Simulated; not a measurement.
# LaSb₂Au: single-point calculation

LaSb₂Au (P4/nmm, 8 atoms in the cell), computed with DFT PBE, scalar-relativistic, plane waves, PAW, no spin polarisation.

The structure was built on a prototype by a generator; it need not be a known phase. Figures and captions count atoms from 1; the log counts them from 0 in places.

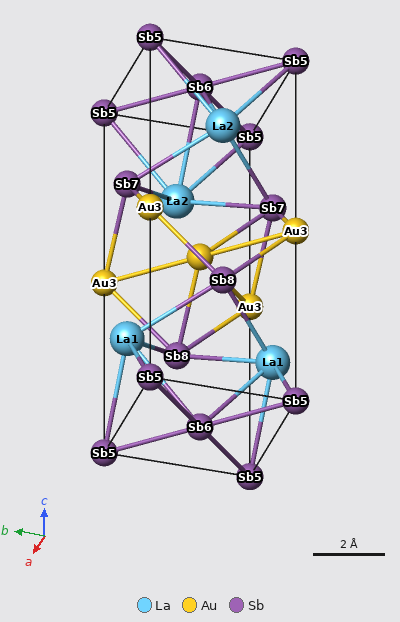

Figure 1. The input geometry (ball-and-stick view of the cell of the calculation, seen at an oblique angle; atoms are numbered from 1 in the order of the input). An atom can appear more than once, as a periodic image. Near neighbours in the periodic cell (some may lie outside the picture): La has 8 Sb at 3.23 to 3.31 Å; Au has 4 Au at 3.04 Å and 4 Sb at 2.94 Å; Sb has 4 La at 3.31 Å and 4 Sb at 3.04 Å; Sb has 4 Au at 2.94 Å and 4 La at 3.23 Å.

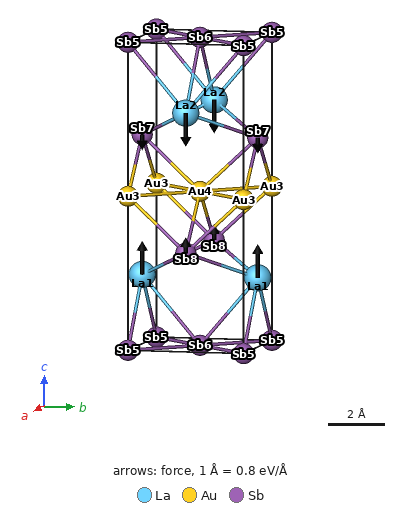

Figure 2. Forces on the atoms as black arrows (ball-and-stick view of the cell of the calculation, seen slightly off an axis; atoms are numbered from 1 in the order of the input). The largest act on La1, La2 (0.98 eV/Å); Sb7, Sb8 (0.46 eV/Å). The geometry is not a stationary point of this energy.

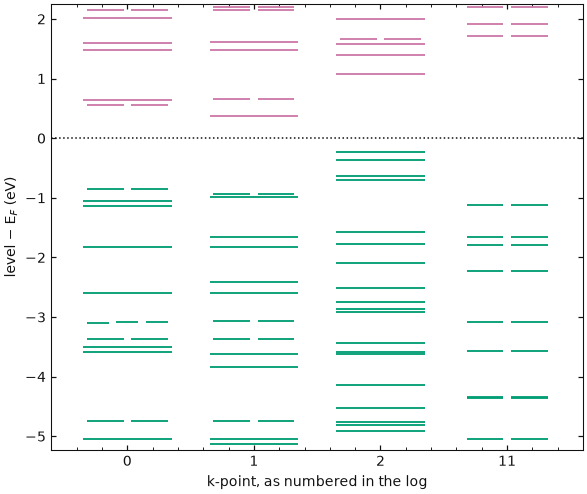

Figure 3. Kohn–Sham levels near the Fermi level (dotted) at the few k-points that the log prints; levels within 0.02 eV of each other stand side by side. The system is metallic on the full mesh.

These pictures come from the run below.

Input file
```yaml
crystal:
  lattice:
    - [4.30129231, 0.0, 0.0]
    - [0.0, 4.30129231, 0.0]
    - [0.0, 0.0, 11.20658998]
  atoms:
    - { symbol: La, position: [0.5, 0.0, 0.2246] }
    - { symbol: La, position: [0.0, 0.5, 0.7754] }
    - { symbol: Au, position: [0.0, 0.0, 0.5] }
    - { symbol: Au, position: [0.5, 0.5, 0.5] }
    - { symbol: Sb, position: [0.0, 0.0, 0.0] }
    - { symbol: Sb, position: [0.5, 0.5, 0.0] }
    - { symbol: Sb, position: [0.5, 0.0, 0.6793] }
    - { symbol: Sb, position: [0.0, 0.5, 0.3207] }
basis:
  ecutwfc: 420
kpoints:
  mp_grid: { grid: [4, 4, 2] }
hamiltonian:
  xc: pbe
scf:
  occupations: { method: gaussian, width: 0.1 }
output:
  forces: true
  stress: true
  eigenvalues: true
```

Launch command:
```bash
dft run input.yaml --threads 8 --pin off --max-ram 14336MiB --backend cpu --events-out ev --progress --plain --runs-dir out
```

Log
```
Engine: dft, aarch64-unknown-linux-gnu
Pseudopotentials: kind: paw
Pseudopotential: La, paw, valence charge 11, recommended cutoff 420 eV (normal), La.paw
Pseudopotential: Au, paw, valence charge 19, recommended cutoff 420 eV (normal), Au.paw
Pseudopotential: Sb, paw, valence charge 15, recommended cutoff 420 eV (normal), Sb.paw
Functional definition: PBE
  parameter kappa = 0.804
  parameter beta = 0.06672455060314922
  exchange = pbe_x(kappa = kappa, mu = beta*pi^2/3)
  correlation = pbe_c(beta = beta)
Crystal: 8 atoms, lattice volume = 207.334 Å³
Basis set: ecut = 420 eV, 4021 PW (Γ), exchange–correlation on 60×60×150 points (8 copies of the dense FFT grid, shifted against one another)
Bands: 72, of which v1, the nominal top of the filled ones, is band 60 counted from 1 (59 counted from 0)
Symmetry: 16 space group operations
Space group: P4/nmm (ITA 129), of the structure as read, at distance tolerance 5.9e-5 Å
k-points: 12 of 32
Non-local potential: La, projectors of the file, l = 0: 3, l = 1: 2, l = 2: 2, l = 3: 3
Non-local potential: Au, projectors of the file, l = 0: 3, l = 1: 2, l = 2: 2, l = 3: 1
Non-local potential: Sb, projectors of the file, l = 0: 2, l = 1: 2, l = 2: 2, l = 3: 2
PAW form: soft (Blöchl's): semilocal exchange-correlation on the pseudo side does not see the compensation charge
PAW one-centre angular grid: La, 590 points (default); XC on 64 Gauss nodes
PAW one-centre angular grid: Au, 590 points (default); XC on 64 Gauss nodes
PAW one-centre angular grid: Sb, 590 points (default); XC on 64 Gauss nodes
Initial density: superposition of atomic densities (neutral atoms: chi_scale 0, normalization atom), corrected by the library's trained network
Initial wavefunctions: pseudopotential atomic-orbital guess
Functional: x = pbe(κ = 0.804, μ = 0.2195149727645171), c = pbe(β = 0.06672455060314922)
SCF iter   1: F=—  HF=-64742.566645 eV  |F-HF|=—  |Δ(HF+E_count)|=         —  Δρ=3.52e-3  dr2=2.32e-2  ethr=1.77e-3  ⟨swp⟩=6.5  Hψ=3200  notcnv=0
preconditioner: auto → Resta (q_TF=auto, 2.491 Å⁻¹)  ε∞=6.5  [insulator: Δε(μ)=0.180 eV  Ē_g=8.538 eV  σ=0.100 eV  W_gap=0.80  n_scr=56 (ndim 8)  ℏωp=20.0 eV  f_vac=0.000  D(μ)=1.31/eV (n_scr^D=2)  ε∞_Penn≈6.5]
SCF iter   2: F=—  HF=-64742.568533 eV  |F-HF|=—  |Δ(HF+E_count)|=   1.89e-3  Δρ=1.97e-3  dr2=5.47e-3  ethr=1.94e-5  ⟨swp⟩=2.6  Hψ=1779  notcnv=0  defer=86
SCF iter   3: F=—  HF=-64742.570282 eV  |F-HF|=—  |Δ(HF+E_count)|=   1.75e-3  Δρ=5.77e-4  dr2=1.18e-3  ethr=4.56e-6  ⟨swp⟩=2.2  Hψ=1444  notcnv=0  defer=50
automatic band count: iteration 3 solves 69 bands in place of 72: the levels show a gap, and the empty bands left out lie too high to hold charge; the band table lists the bands solved (type scf.n_extra_bands for more)
SCF iter   4: F=—  HF=-64742.570337 eV  |F-HF|=—  |Δ(HF+E_count)|=   5.48e-5  Δρ=2.09e-4  dr2=8.54e-5  ethr=9.86e-7  ⟨swp⟩=2.0  Hψ=1079  notcnv=0  defer=50
SCF iter   5: F=—  HF=-64742.570293 eV  |F-HF|=—  |Δ(HF+E_count)|=   4.43e-5  Δρ=6.36e-5  dr2=1.13e-5  ethr=7.12e-8  ⟨swp⟩=2.0  Hψ=1526  notcnv=0  defer=50
SCF iter   6: F=—  HF=-64742.570293 eV  |F-HF|=—  |Δ(HF+E_count)|=   2.63e-9  Δρ=2.19e-5  dr2=1.08e-6  ethr=9.43e-9  ⟨swp⟩=2.2  Hψ=1481  notcnv=0  defer=50
SCF iter   7: F=-64742.570293 eV  HF=-64742.570293 eV  |F-HF|=1.15e-8  |Δ(HF+E_count)|=   3.85e-7  Δρ=4.73e-6  dr2=4.97e-8  ethr=8.33e-11  ⟨swp⟩=11.5  Hψ=4982  notcnv=0
SCF 1 converged in 7 iterations: F = -64742.570293 eV  dr2 = 4.97e-8
  greatest PAW one-centre occupation: 1.000 electrons in one spin orbital (limit 2), on the Au atom at site 3 (counted from 0), in its partial waves of l = 0
SCF converged after 7 iterations
Free energy (F): -64742.570293 eV
Harris-Foulkes:  -64742.570293 eV  (|F-HF|=1.15e-8)
Internal energy: -64742.564971 eV  (E = F + TS)
E sigma→0 (E₀):  -64742.567632 eV
Entropy (-TS):   -0.005322 eV (-0.665 meV/atom)
Fermi energy:    12.975363 eV
--- Per-component energies (eV) ---
  E_band       = -1197.418763
  E_kinetic    = 2428.062717
  E_local      = -13105.643372  (includes V_loc(G=0)·N_el)
  E_nonlocal   = 1792.343861
  E_hartree    = 5880.568962
  E_xc         = -1291.837751
  E_vxc        = -1235.460403  (∫ρ·V_xc dr)
  E_paw        = -48553.394175  (= ΣΔE_a)
  E_vpaw       = -2837.863097  (= ΣTr[D̂ρ^β])
  E_aug_tail   = 0.002828  (compensation charges beyond the density's cutoff)
  E_ewald      = -11892.668041
  E_smearing   = -0.005322  (= −TS)
  E_closure    = 0.000000  (closes the sum)
  Σ components = -64742.570293   (vs F -64742.570293, Δ=0.00e0)
--- Forces (eV/Å), atoms counted from 1 ---
  atom   1  La    -0.00000000     0.00000000     0.97876553
  atom   2  La     0.00000000     0.00000000    -0.97876553
  atom   3  Au     0.00000000     0.00000000    -0.00000000
  atom   4  Au     0.00000000     0.00000000     0.00000000
  atom   5  Sb     0.00000000     0.00000000    -0.00000000
  atom   6  Sb     0.00000000     0.00000000     0.00000000
  atom   7  Sb     0.00000000     0.00000000    -0.46259676
  atom   8  Sb     0.00000000     0.00000000     0.46259676
  max |Σ_I F_I| component: 1.11e-16 eV/Å
--- Stress (GPa, compression-positive) ---
        3.736671       0.000000       0.000000
        0.000000       3.736671       0.000000
        0.000000       0.000000      -0.453825
  P = ⅓ Tr σ = 2.3398 GPa (23.398 kbar)
--- Band table (eV; the first three rows and the last of 12) ---
  k-point 0: bands = ["-92.1621", "-92.1587", "-43.6450", "-43.6348", "-43.6212", "-43.6212", "-43.5656", "-43.5656", "-19.3145", "-19.3134", "-15.8623", "-15.7728", "-15.6460", "-15.6111", "-15.6111", "-15.5945", "-15.5594", "-15.5524", "-15.5524", "-15.4825", "-15.4252", "-15.4251", "-15.4127", "-15.4127", "-15.4124", "-15.4124", "-15.3689", "-15.3688", "-15.3546", "-15.3536", "-3.3308", "-3.1934", "-3.0060", "-3.0060", "-2.9981", "-2.9981", "1.6959", "3.1187", "3.6438", "7.1702", "7.2223", "7.6993", "7.9336", "8.2404", "8.2404", "9.3845", "9.4660", "9.6107", "9.6107", "9.8830", "9.8945", "9.8945", "10.3771", "11.1530", "11.8371", "11.9229", "12.1262", "12.1262", "13.5310", "13.5310", "13.6146", "14.4558", "14.5687", "14.9970", "15.1240", "15.1240", "15.2233", "15.2233", "15.3695"]
  k-point 1: bands = ["-92.1621", "-92.1587", "-43.6450", "-43.6348", "-43.6212", "-43.6212", "-43.5656", "-43.5656", "-19.3144", "-19.3135", "-15.8623", "-15.7728", "-15.6460", "-15.6111", "-15.6111", "-15.5945", "-15.5594", "-15.5524", "-15.5524", "-15.4825", "-15.4252", "-15.4251", "-15.4127", "-15.4127", "-15.4123", "-15.4123", "-15.3690", "-15.3688", "-15.3547", "-15.3536", "-3.3190", "-3.2065", "-3.0067", "-3.0067", "-2.9974", "-2.9974", "1.7437", "2.9279", "3.8098", "7.1001", "7.1719", "7.8486", "7.9336", "8.2363", "8.2363", "9.1350", "9.3641", "9.6108", "9.6108", "9.9163", "9.9163", "10.3771", "10.5693", "11.1530", "11.3185", "11.9907", "12.0438", "12.0438", "13.3509", "13.6372", "13.6372", "14.4602", "14.5843", "15.1259", "15.1259", "15.1759", "15.1759", "15.2275", "15.3630"]
  k-point 2: bands = ["-92.1616", "-92.1592", "-43.6435", "-43.6363", "-43.6133", "-43.6131", "-43.5740", "-43.5738", "-19.3070", "-19.3063", "-15.8197", "-15.7526", "-15.6629", "-15.6056", "-15.6026", "-15.6025", "-15.5773", "-15.5611", "-15.5610", "-15.4982", "-15.4251", "-15.4250", "-15.4125", "-15.4123", "-15.4123", "-15.4120", "-15.3703", "-15.3701", "-15.3526", "-15.3518", "-3.2704", "-3.2054", "-3.1890", "-3.1595", "-2.9811", "-2.9755", "2.1994", "3.4244", "3.9110", "5.5668", "7.7125", "8.0723", "8.1713", "8.2210", "8.4496", "8.8373", "9.3497", "9.3972", "9.5479", "10.0678", "10.1102", "10.2214", "10.4657", "10.8841", "11.1997", "11.3954", "12.2699", "12.3455", "12.6036", "12.7475", "14.0581", "14.3655", "14.5564", "14.6323", "14.6415", "14.9820", "15.2764", "15.2786", "15.2790"]
  k-point 11: bands = ["-92.1604", "-92.1604", "-43.6398", "-43.6398", "-43.6266", "-43.6266", "-43.5610", "-43.5610", "-19.2883", "-19.2883", "-15.7501", "-15.7501", "-15.7023", "-15.7023", "-15.6167", "-15.6167", "-15.5467", "-15.5467", "-15.5020", "-15.5020", "-15.4231", "-15.4231", "-15.4146", "-15.4146", "-15.4131", "-15.4131", "-15.3653", "-15.3653", "-15.3464", "-15.3464", "-3.2673", "-3.2673", "-3.2494", "-3.2494", "-3.1078", "-3.1078", "3.9349", "3.9349", "4.3048", "4.3048", "7.4858", "7.4858", "7.9221", "7.9221", "8.6163", "8.6163", "8.6405", "8.6405", "9.4010", "9.4010", "9.8872", "9.8872", "10.7444", "10.7444", "11.1893", "11.1893", "11.3187", "11.3187", "11.8635", "11.8635", "14.6889", "14.6889", "14.8904", "14.8904", "15.1782", "15.1782", "15.4171", "15.4171", "15.4235"]
```

Summary

| quantity | value |
| --- | --- |
| outcome | converged |
| space group (tolerance 0.01 Å) | P4/nmm (129) |
| electrons treated | 120 |
| free energy | −64742.5703 eV |
| Fermi energy | 12.975 eV |
| gap on the k-point mesh | none (metallic) |
| pressure | 2.34 GPa |
| largest force (length of the vector) | 0.979 eV/Å |
| hardware | 8 threads of Arm Neoverse V1, 24 GiB of memory available, shared host |
| wall time | 1.7 s (CPU time 12 s) |
| peak memory | 1 GiB |

Remarks

Spin–orbit coupling is left out, which matters for Au.
